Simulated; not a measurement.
System: Hg, space group Fm-3m (No. 225).

The given structure:
```
Hg
1.0
     0.00000    2.26933    2.26933
     2.26933    0.00000    2.26933
     2.26933    2.26933    0.00000
Hg
1
Direct
  0.00000 0.00000 0.00000
```

Method: plane-wave DFT, scalar-relativistic PAW made under PBE with cores redone for the functional, no dispersion; the given relaxed cell is scaled uniformly, energy at zero smearing counts from the unscaled cell, pressure at the given Fermi-Dirac smearing is positive in compression. Level: PBEsol, no spin polarisation.

- wave cutoff: 420 eV
- smearing width: 0.1 eV
- k mesh: 13×13×13

V(given) is 23.37 Å³/atom.

Describe the result: the energy change per atom and pressure against V/V(given). The V/V(given) takes the values 0.88, 0.92, 0.96, 1.00, 1.04, 1.08, 1.12.

A third-order Birch–Murnaghan fit gives V0 = 23.36 Å³/atom, B0 = 35.5 GPa. The energy change per atom is 54.13 meV at V/V(given) 0.88 and 26.28 meV at 1.12; the lowest computed point is at V/V(given) 1.00 (0.00 meV), and no other minimum shows. The pressure falls from 7.51 GPa at V/V(given) 0.88 to −2.50 GPa at 1.12, and changes sign near 1.00.

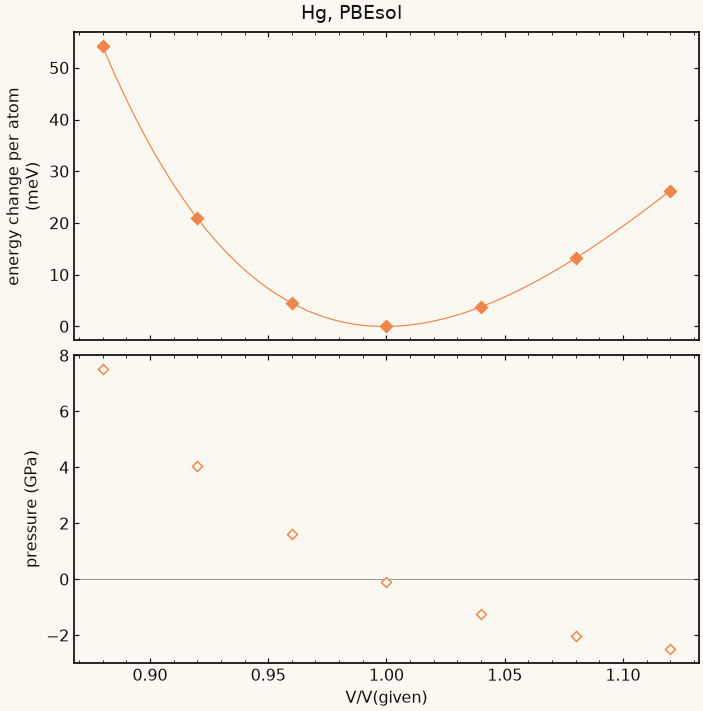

Cost: 7 timed runs behind this (PBEsol equation of state) took 1.1 to 1.2 s of wall time each (median 1.1 s), on 2 threads of Intel Xeon Platinum 8488C (Sapphire Rapids). Launch command: `dft run input.yaml --threads 2 --pin off --max-ram 5120MiB --backend cpu --events-out ev --progress --plain --runs-dir out`. The hosts were shared, so the times are rough. The program was a development build.
